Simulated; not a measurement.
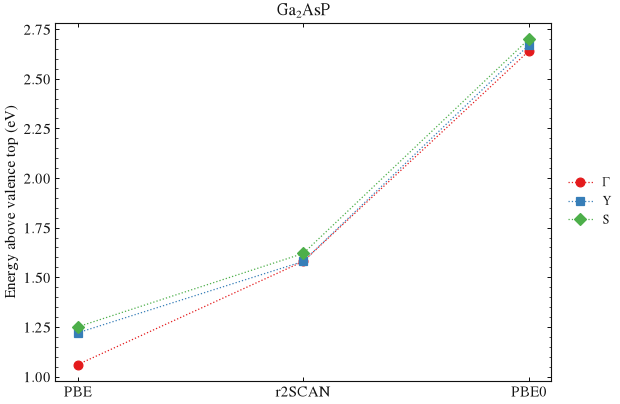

Lowest conduction level at each named k point, counted from the valence-band top at Γ, by several methods on one cell of Ga$_{2}$AsP (ordered alloy on zincblende lattice), space group Pmn2_1 (No. 31), 8 atoms in the cell, relaxed with r2SCAN; a = 3.93 Å, b = 7.86 Å, c = 5.55 Å, α = 90.00°, β = 90.00°, γ = 90.00°. All runs are without spin-orbit coupling and carry no moments. In reduced coordinates of the cell that was run, Y is (0, 0, −0.5) and S is (−0.5, 0, −0.5).

```
method  program  Γ (eV)  Y (eV)  S (eV)
   PBE  unnamed    1.06    1.22    1.25
r2SCAN  unnamed    1.58    1.58    1.62
  PBE0  unnamed    2.64    2.67    2.70
```

### One method is left out: HSE06. Predict its row. It was run as: HSE06, built-in PAW set, 4×2×4 k mesh, 420 eV cutoff, fixed occupations.

HSE06 screens off the long-range part of PBE0's exact exchange, so it lies between PBE and PBE0, here 0.63 eV under PBE0 at Γ. HSE06 gives 2.01 eV at Γ, 2.02 eV at Y and 2.05 eV at S, which is +0.95 eV from PBE at Γ.

### Does HSE06 shift these levels rigidly from PBE?

The shifts are +0.95 eV at Γ, +0.80 eV at Y and +0.80 eV at S, and at points that aren't plotted +0.71 eV (Z), +0.80 eV (T), +0.61 eV (X), +0.71 eV (U) and +0.88 eV (R): over the named points that both runs hold, a spread of 0.34 eV on a mean of 0.78 eV, so one shift doesn't describe them.

### How do the methods rank at Γ?

From low to high: PBE 1.06, r2SCAN 1.58, HSE06 2.01, PBE0 2.64 eV.

Settings. PBE: built-in PAW set, 6×4×6 k mesh, 420 eV cutoff, Fermi-Dirac smearing of 0.02 eV. r2SCAN: built-in PAW set, 6×4×6 k mesh, 500 eV cutoff, fixed occupations. PBE0: built-in PAW set, 4×2×4 k mesh, 420 eV cutoff, fixed occupations.

Spin-orbit coupling is left out, which matters for As. The cell was built by a generator and needn't be a form met in nature. r2SCAN, HSE06 and PBE0: the PAW data sets were made with another functional. LDA, GGA and most meta-GGA functionals understate gaps. HSE06 and PBE0: the k mesh is thin for exact exchange. In reduced coordinates of the cell that was run, Z is (0, −0.5, 0), T is (0, −0.5, −0.5), X is (−0.5, 0, 0), U is (−0.5, −0.5, 0) and R is (−0.5, −0.5, −0.5).

Wall-clock times with 8 atoms in the input: r2SCAN single point, 23 s; PBE band structure, 30 s; PBE0 single point, 2.2 min; HSE06 single point, 2.2 min. They ran on 4 threads of Arm Neoverse V2. Launch command: `dft run input.yaml --threads 4 --pin off --max-ram 6451MiB --backend cpu --events-out ev --progress --plain --runs-dir out`. The times give a sense of scale, and aren't a controlled comparison. The hosts were shared, and the program was a development build.
